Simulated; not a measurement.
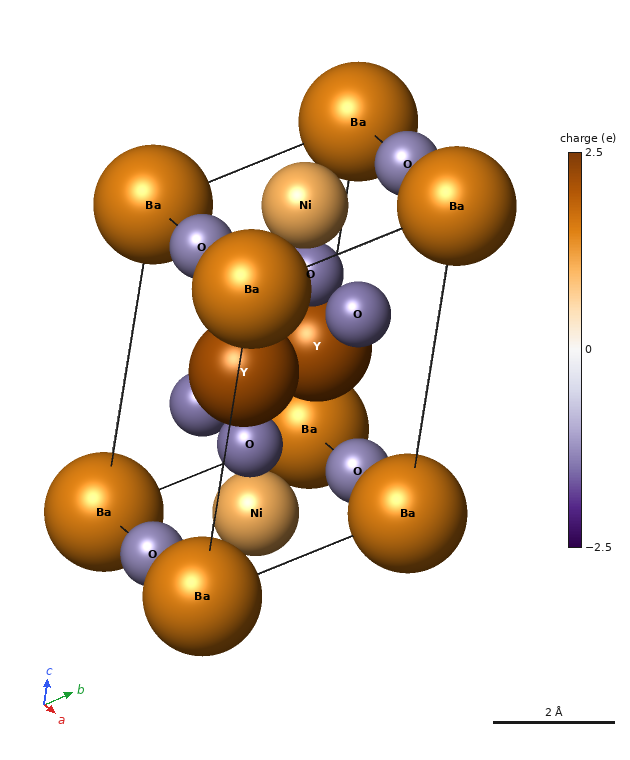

The figure gives a spheres-only picture of the atoms, viewed slightly off an axis. Atoms at the boundary of the simulation cell (the box) are drawn once for each face, edge or corner they touch. The atoms of this BaY2NiO5 cell are coloured by their Bader charge.

The calculation used an electronic-structure code, DFT, PAW plane waves, PBE, with a 420 eV plane-wave basis, a 7×7×7 k-point grid, cold smearing of 0.21 eV, no spin polarisation (a spin-restricted run, not always the ground state).

What charges do the elements carry?

Most positive: Y; most negative: O. Charges: about Ba +1.5 e; Y +2.1 e; Ni +1.0 e; O -1.4 to -1.3 e.

Origin: a generated cell, made by putting these elements into a known structure type (the compound may or may not exist in this form); unrelaxed. It was run through an electronic-structure code as a DFT input.

At this level of theory the cell isn't at rest (force components up to 0.7 eV/Å), so its distances can differ from those at equilibrium, the more so the softer the solid.

Cost: the run behind this (9 atoms in its input) needed 88 s on one thread (processor not recorded). The program was a development build.
